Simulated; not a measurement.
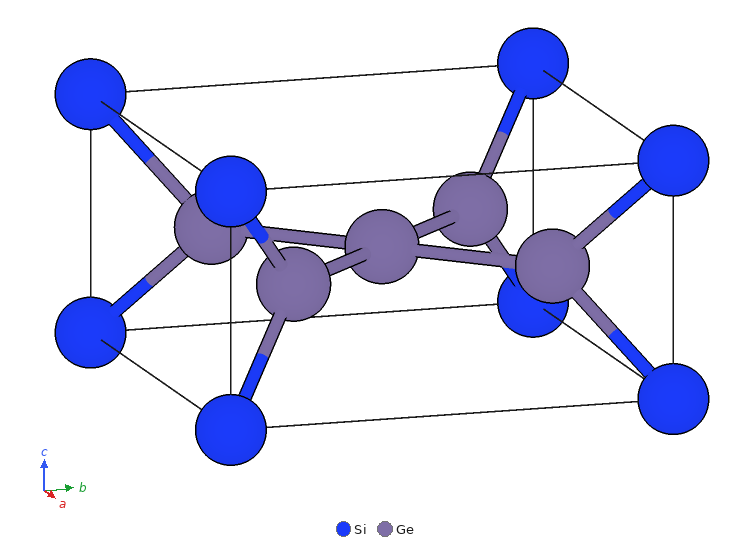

The structure above is drawn in ball-and-stick style and viewed slightly off an axis. The wireframe shows the conventional unit cell. Cell: a = 6.54 Å, b = 6.54 Å, c = 3.44 Å, α = 90.00°, β = 90.00°, γ = 90.00°.

Its origin is a random cell made by a generator, so it need not be a real form of the compound. Earlier steps of the study, as a rule a relaxation of our own, may have changed the cell and positions, so they can lie some per cent off the listed ones. An electronic-structure calculation with the program was run on it.

### Notes on the structure:

This is SiGe5. Space group: P4/mmm (No. 123). Lattice: primitive tetragonal. With Z = 1, the cell contains 1 Si, 5 Ge. The Si atoms are each bonded to eight Ge in a distorted cubic arrangement at about 2.6 Å. Ge takes two kinds of site: 4k with three Ge and two Si (about 2.7 Å to Ge, 2.6 Å to Si); 1d with four Ge in a square planar arrangement at about 2.7 Å. The bonds build a three-dimensional framework.

The numbers come from an electronic-structure code, DFT PBE, scalar-relativistic, plane waves, PAW, using a cutoff energy of 420 eV, a 6×6×10 grid in reciprocal space, Gaussian smearing of 0.1 eV, no spin polarisation.

### Predict the gap.

No gap: in this calculation bands cross the Fermi level.

### Predict the Bader charges.

Si -0.03 e; Ge -0.01 to +0.06 e.

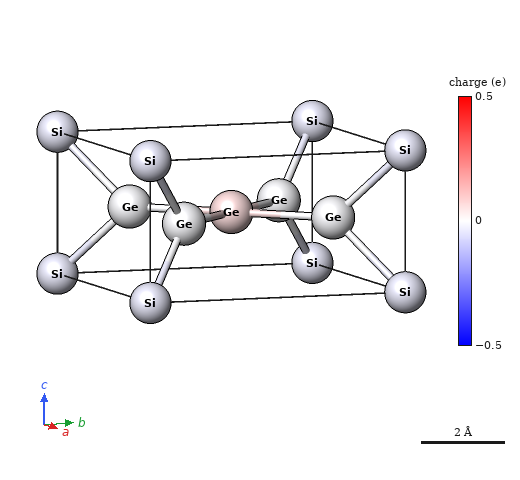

The atoms coloured by those charges. The run's cell of 6 atoms is drawn.

### Do the forces and the stress vanish for this geometry?

Yes. All forces vanish to within 0.01 eV/Å. The pressure is 0.0 GPa, close to zero.

The PBE single point behind this (6 atoms in its input) took 2.4 min on one thread of Arm Neoverse V1, with a peak memory of 0.79 GiB. The command was `dft run input.yaml --threads 1 --pin off --max-ram 2560MiB --backend cpu --events-out ev --progress --plain --runs-dir out`. The host was shared, so the time is rough. The program was a development build.
